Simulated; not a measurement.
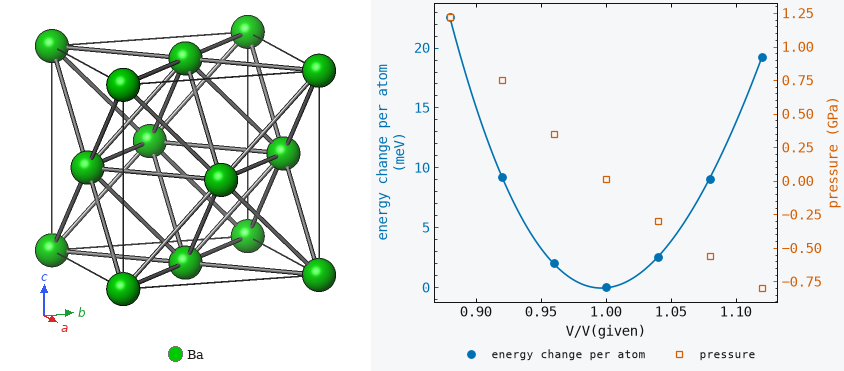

The plot gives the computed energy change per atom and pressure against V/V(given) for Ba, space group Fm-3m (No. 225). The conventional cell is drawn beside the plot.

Cell as given: a = 4.357 Å, b = 4.357 Å, c = 4.357 Å, α = 60.00°, β = 60.00°, γ = 60.00°; 1 atom.

Calculation: plane-wave DFT, scalar-relativistic PAW made under PBE with cores redone for the functional, no dispersion; the given relaxed cell is scaled uniformly, energy at zero smearing counts from the unscaled cell, pressure at the given Fermi-Dirac smearing is positive in compression. Level: PBEsol, no spin polarisation.

- wave cutoff: 420 eV
- smearing width: 0.1 eV
- k mesh: 10×10×10

V(given) is 58.50 Å³/atom; the printed pressures vanish at a volume slightly off the minimum of the energy fit, as a finite basis (Pulay stress) and smearing make them.

How stiff is the solid, and where is its volume at rest?

A third-order Birch–Murnaghan fit gives V0 = 58.31 Å³/atom, B0 = 7.91 GPa.

How does the pressure vary with V/V(given)?

It falls from 1.22 GPa at V/V(given) 0.88 to −0.80 GPa at 1.12, and changes sign near 1.00.

Cost: 7 timed runs behind this (PBEsol equation of state) took 0.49 to 0.72 s of wall time each (median 0.58 s), on 2 threads of Intel Xeon 6975P-C (Granite Rapids). Launch command: `dft run input.yaml --threads 2 --pin off --max-ram 5120MiB --backend cpu --events-out ev --progress --plain --runs-dir out`. The hosts were shared with other jobs. The program was a development build.
